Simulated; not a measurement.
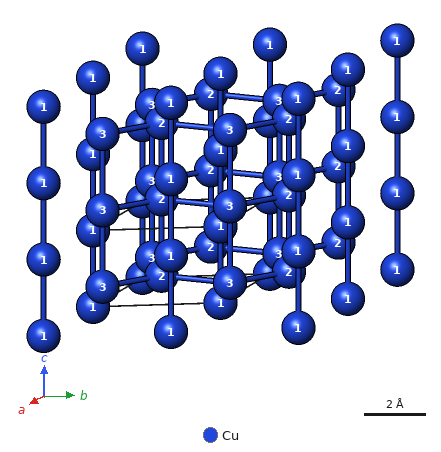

This is the input geometry for a relaxation of solid Cu (built on the omega_191 type) (coarse preliminary run). A ball-and-stick model of the cell of the calculation, repeated 2 × 2 × 3 with one cell outlined, seen slightly off an axis.

Case: omega type (P6/mmm, No. 191).

These are results of an electronic-structure code, DFT r2SCAN, scalar-relativistic, plane waves, PAW, not measurements.

Input
```yaml
crystal:
  lattice:
    - [4.2199435286, 0.0, 0.0]
    - [-2.1099717643, 3.6545782983, 0.0]
    - [0.0, 0.0, 2.5870088588]
  atoms:
    - { symbol: Cu, position: [0.0, 0.0, 0.0] }
    - { symbol: Cu, position: [0.3333333333, 0.6666666667, 0.5] }
    - { symbol: Cu, position: [0.6666666667, 0.3333333333, 0.5] }
basis:
  ecutwfc: 500
kpoints:
  mp_grid: { grid: [6, 6, 6] }
hamiltonian:
  xc: r2scan
scf:
  occupations: { method: gaussian, width: 0.1 }
  lower_state_search: "off"
output:
  forces: true
  stress: true
  eigenvalues: true
relax:
  adjacent_minimum: "off"
  f_tol: 0.04
  max_steps: 70
  cell: { stress_tol: 0.4 }
```

Where does the relaxation end?

Answer. The energy falls by 92.2 meV per atom in 3 accepted moves (4 points after the start). All forces vanish by symmetry, so only the cell relaxes. The pressure goes from −14.56 to −0.16 GPa. At 1 point the geometry stayed and the basis and grid were re-selected for the new cell (energy shift of 0.5 meV per atom at most each time). The atoms keep their places relative to the cell (all moves are under 0.005 Å). The drawn cell changes as follows: a = b 4.220 → 4.095 Å (−3.0 %), c 2.587 → 2.411 Å (−6.8 %); the volume changes by −12.2 %. Near-neighbour distances that change, for instance: Cu1–Cu1 2.587 → 2.411 Å, Cu2–Cu3 2.436 → 2.364 Å. The space group stays P6/mmm (No. 191). The run took about 25 core-seconds on a shared host.

Step by step:

| step | E − E(0), meV/atom | pressure, GPa | volume, Å³/atom | note |
| --- | --- | --- | --- | --- |
| 0 | 0.00 | -14.56 | 13.299 |  |
| 1 | -78.71 | -6.45 | 12.220 |  |
| 2 | -90.04 | 3.40 | 11.436 |  |
| 3 | -92.74 | -0.06 | 11.676 |  |
| 4 | -92.20 | -0.16 | 11.676 | same geometry, new basis |

Final geometry:

```
Cu
1.0
     4.09539    0.00000    0.00000
    -2.04770    3.54672    0.00000
     0.00000    0.00000    2.41149
Cu
3
Direct
  0.00000 0.00000 0.00000
  0.33333 0.66667 0.50000
  0.66667 0.33333 0.50000
```

After the run, drawn alike:

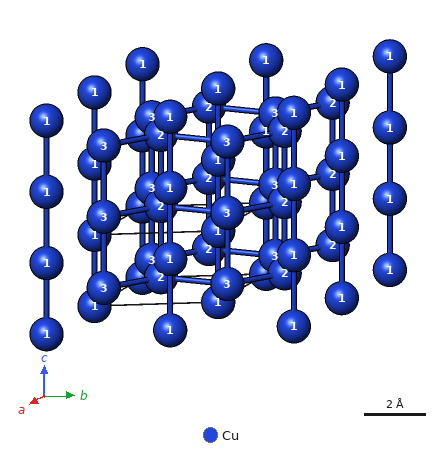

Limits of the set-up: the k-point mesh may be coarse for a cell with partly filled bands.
